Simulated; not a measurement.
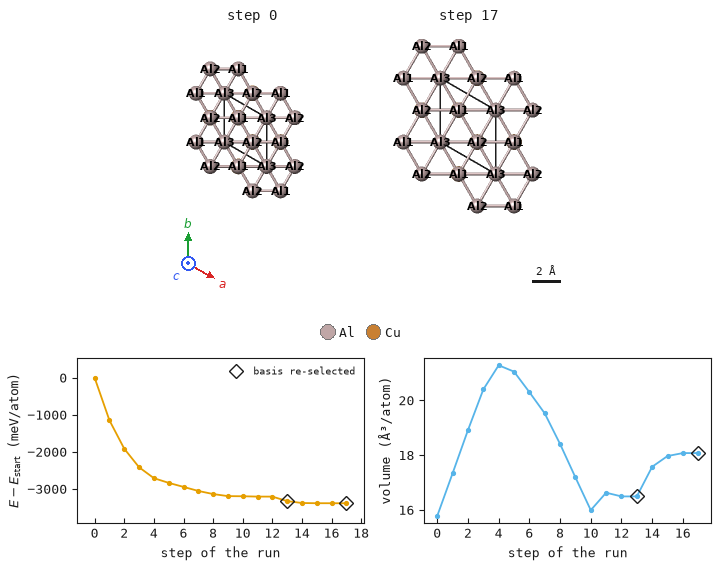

First and last geometry of a relaxation of crystalline Al3Cu2 (a generated structure, set up in P6/mmm) (coarse preliminary run), with the history of the run. Style: ball-and-stick. Shown: the cell of the calculation, along the c axis.

Level of theory: DFT PBE, scalar-relativistic, plane waves, PAW. Settings: plane-wave cutoff 420 eV; k-point mesh 6 × 6 × 2; occupations gaussian; smearing width 0.1 eV; no spin polarisation; cell and atoms relaxed; force threshold 0.04 eV/Å; at most 70 steps.

### Read the history and describe the run.

It converged. Over 15 accepted moves (17 points after the start) the energy falls by 3384 meV per atom. All forces vanish by symmetry, so only the cell relaxes. Pressure: 94.96 GPa at the start and −0.07 GPa at the end. The SCF was repeated twice at an unchanged geometry on a basis and grid sized afresh for the cell, which shifted the energy by 121 meV per atom at most. No atom moves by more than 0.005 Å relative to the cell. The drawn cell changes as follows: a = b 3.491 → 4.573 Å (+31.0 %), c 7.481 → 4.991 Å (−33.3 %); the volume changes by +14.5 %. Some distances before and after: Al–Cu 3.741 → 2.495 Å, Cu–Cu 2.015 → 2.640 Å, Al–Al 2.015 → 2.640 Å. New near contacts form: Al–Cu (3.74 → 2.50 Å). The space group stays P6/mmm (No. 191). Cost: 32 s on 1 thread of Intel(R) Xeon(R) Platinum 8488C (Sapphire Rapids) (shared host), peak memory 0.43 GiB.

Limits of the set-up: the k-point mesh may be coarse for a cell with partly filled bands.
